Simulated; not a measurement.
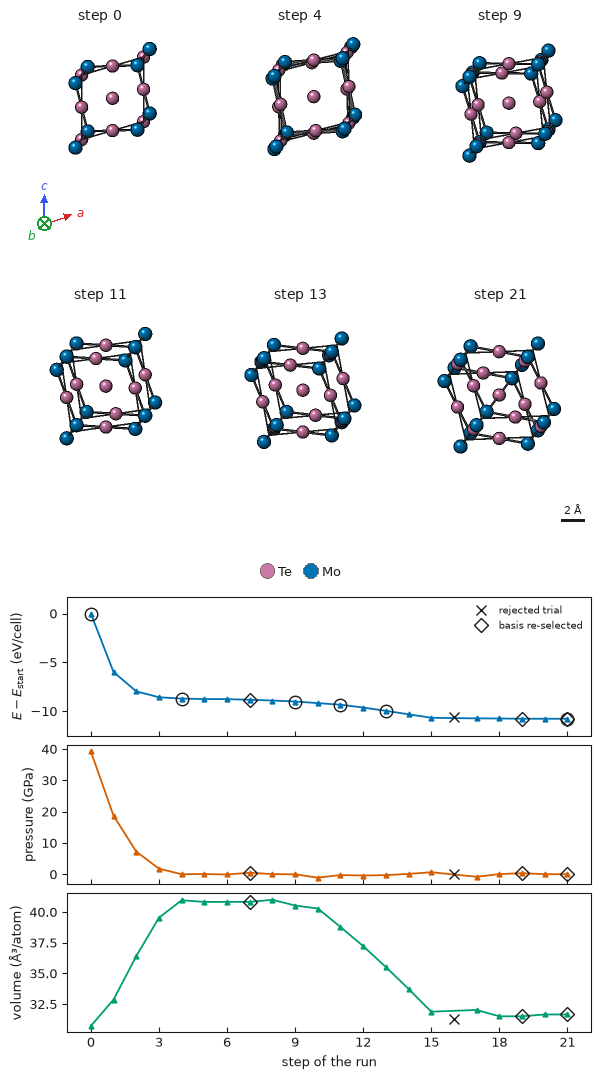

Frames of a relaxation of solid Te₂Mo (a generated structure, set up in R-3m) (coarse preliminary run), marked on the history of the run. Style: ball-and-stick. Shown: the cell of the calculation, along the b axis.

These are results of DFT PBE, scalar-relativistic, plane waves, PAW, not measurements. Set-up: plane-wave cutoff 420 eV; k-point mesh 3 × 3 × 3; occupations gaussian; smearing width 0.1 eV; no spin polarisation; cell and atoms relaxed; force threshold 0.04 eV/Å; at most 70 steps.

**What happens along the run?**

The largest moves relative to the cell, 0.35 Å, are those of Mo atoms. Te stays in place. The drawn cell changes as follows: a = b = c 6.084 → 5.879 Å (−3.4 %), α 67.4° → 101.1°, β 67.4° → 101.1°, γ 67.4° → 101.1°; the volume changes by +3.1 %. Some distances before and after: Mo–Te 5.627 → 2.852 Å, Te–Te 3.375 → 4.539 Å, Mo–Mo 2.764 → 2.282 Å, Mo–Te 2.170 → 2.627 Å. New near contacts form, among them: Mo–Te (5.63 → 2.85 Å). Bond angles that change, for instance: Te–Mo–Mo 116.1° → 94.1°, Te–Mo–Te 102.1° → 119.5°. The space group stays R-3m (No. 166). The energy falls by 10.765 eV per cell of the calculation in 17 accepted moves (21 points after the start). Largest force component: 13 eV/Å at the start, 0.0073 eV/Å at the end. The pressure goes from 39.24 to 0.05 GPa. The line search rejected the trial step at point 16 of the run, counted from 0. At 3 points the geometry stayed and the basis and grid were re-selected for the new cell (energy shift of 70.1 meV per cell of the calculation at most each time). Energy changes below include the shifts from bases selected anew. From step 0 to 4: Mo atoms move most (0.25 Å), volume +33.3 %, energy −8.703 eV per cell of the calculation. From step 4 to 9: Mo atoms move most (0.14 Å), volume −1.0 %, energy −0.297 eV per cell of the calculation. From step 9 to 11: Mo atoms move most (0.09 Å), volume −4.3 %, energy −0.327 eV per cell of the calculation. From step 11 to 13: Mo atoms move most (0.14 Å), volume −8.4 %, energy −0.629 eV per cell of the calculation. From step 13 to 21: Mo atoms move most (0.21 Å), volume −10.9 %, energy −0.809 eV per cell of the calculation.

Timing: a run of the PBE cell relaxation behind this (6 atoms in its input) took 2.1 min on one thread of Arm Neoverse V1, with a peak memory of 0.49 GiB. Launch command: `dft run input.yaml --threads 1 --pin off --max-ram 2560MiB --backend cpu --events-out ev --progress --plain --runs-dir out`. The host was shared with other jobs. The program was a development build.
